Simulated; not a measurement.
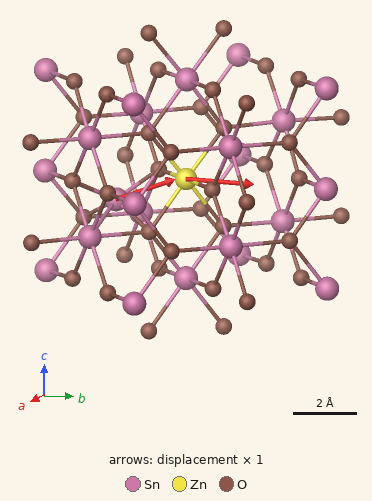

This is a relaxation of a defect cell of composition Sn₂₄ZnO₄₈ (cell charge +2). The starting structure is drawn; red arrows show the displacements, at their true length.

A ball-and-stick model of the atoms within 5.8 Å of the atom that moves most (axes of the cell of the calculation (origin shifted)), seen slightly off an axis.

The calculation used DFT, PBEsol, PAW, plane waves. Settings: plane-wave cutoff 420 eV; k-point mesh 1 × 1 × 1; mesh shifted by (0.25, 0.25, 0.25); no spin polarisation; atoms relaxed in a fixed cell; force threshold 0.03 eV/Å; at most 80 steps.

What did the optimiser do to the structure, and how much energy did it gain?

The atom that moves furthest is the Zn atom (2.31 Å along +b). Largest moves by element: Zn 2.31 Å, Sn 2.18 Å, O 0.19 Å. The cell doesn't change. Near-neighbour distances that change, for instance: O–Zn 2.096 → 4.206 Å, O–Sn 1.902 → 4.004 Å, O–Zn 4.260 → 2.196 Å, O–Zn 4.236 → 2.211 Å. New near contacts form: O–Sn (2.94 → 2.00 Å), O–Sn (3.52 → 2.15 Å), O–Sn (4.16 → 2.23 Å), O–Sn (4.17 → 2.15 Å). Near contacts open: O–Sn (1.89 → 3.27 Å), O–Sn (1.90 → 4.00 Å), O–Zn (2.04 → 3.87 Å), O–Zn (2.06 → 3.86 Å). Bond angles that change, for instance: Sn–O–Sn 78.3° → 127.9°, Sn–O–Zn 132.9° → 86.5°, Sn–O–Sn 78.4° → 123.1°. After 22 geometry steps the energy has fallen by 11.167 eV per cell of the calculation. Largest force component: 10 eV/Å at the start, 0.0048 eV/Å at the end. The forces were under the threshold at step 8 (counted from 0), but the run went on from there.

Limits of the set-up: the cell is charged, on a uniform background, and energies carry no finite-size correction.

The PBEsol relaxation behind this (73 atoms in its input) took 33 s of wall time on one NVIDIA GB300 GPU, with 8 threads of Arm Neoverse V2. The command was `dft run in.yaml --threads 8 --pin off --max-ram 118750MiB --runs-dir r --events-out ev --progress --plain --backend cuda --devices 0,`. The host was shared with other jobs. The program was a development build.
